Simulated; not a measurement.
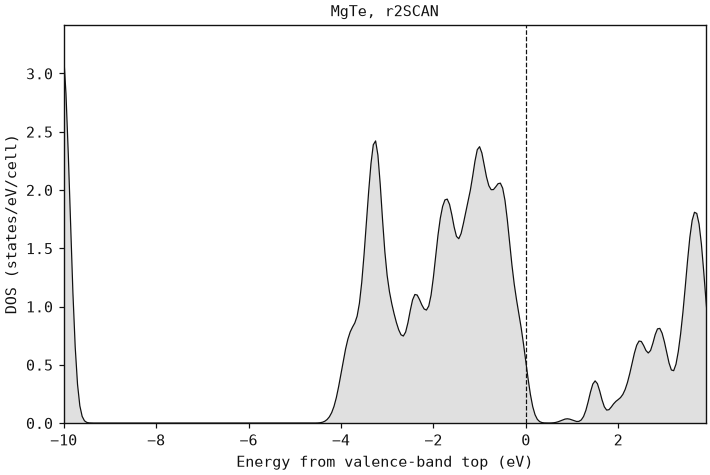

Density of states. Energies are counted from the top of the valence band. The curve is built from the levels of the k mesh with Gaussians 0.3 eV wide, which also blur the band edges.

System: MgTe, space group Fm-3m, 2 atoms in the cell, rocksalt type, hydrostatic strain +4.8%.

```
Mg Te
1.0
     0.00000    3.11852    3.11852
     3.11852    0.00000    3.11852
     3.11852    3.11852    0.00000
Mg Te
1 1
Direct
  0.00000 0.00000 0.00000
  0.50000 0.50000 0.50000
```

Computed with an electronic-structure code: DFT, r2SCAN, plane waves, PAW, no spin polarisation, 8×8×8 k mesh, 500 eV cutoff.

Is there a gap at the Fermi level, and how wide?

Answer. There is a gap; over the k points computed it is 0.90 eV (indirect; the smallest direct gap is 2.18 eV).

How wide is the upper valence band?

Answer. The upper group of valence states starts about 4.1 eV under the valence-band top, with a gap beneath it; it holds about 6 electrons a cell.

The cell is at −5 GPa in this functional. Spin-orbit coupling is left out, which matters for Te.

Cost: the r2SCAN single point behind this (2 atoms in its input) took 2.1 s on 4 threads (processor not recorded). The program was a development build.
